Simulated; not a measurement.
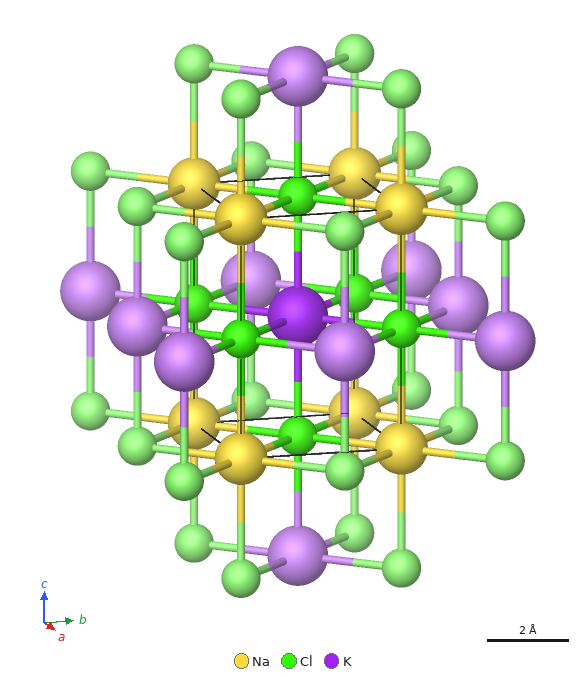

Ball-and-stick drawing of the structure, looking slightly off an axis. The frame is the conventional unit cell; atoms at its boundary are shown with their periodic copies. Bonded atoms from the next cells complete the picture, in fainter colours.

KNaCl$_{2}$, space group P4/mmm (No. 123), a = 4.130 Å, b = 4.130 Å, c = 6.068 Å, α = 90.00°, β = 90.00°, γ = 90.00°. The model was built from a structure type filled with these elements by a generator (whether the compound takes this form wasn't checked). The cell was then strained or its atoms displaced on purpose. A calculation with the program used it as input.

This one geometry was computed with an electronic-structure code (DFT, plane waves, PAW) at three levels of theory: HSE06, r2SCAN and PBE. It was relaxed with r2SCAN and then strained.

How does the band gap change with the level of theory?

PBE: a gap of 4.88 eV, direct; r2SCAN: a gap of 5.61 eV, direct; HSE06: a gap of 6.24 eV, direct.

Collect the results in a table.

| level | cutoff (eV) | k-mesh of the run's cell | gap (eV) | pressure (GPa) |
| --- | --- | --- | --- | --- |
| HSE06 | 420 | 4×4×4 | 6.24 | 1.8 |
| r2SCAN | 500 | 6×6×4 | 5.61 | 1.4 |
| PBE | 420 | 6×6×4 | 4.88 | 2.2 |

Gaps are taken on the k-mesh, the band path or extra points of each run.

Wall time of the runs with 4 atoms in the input: PBE single point, 1.5 s; r2SCAN single point, 3.3 s; HSE06 single point, 32 s. They ran on 4 threads (processor not recorded). The times give a sense of scale, and aren't a controlled comparison. The program was a development build.
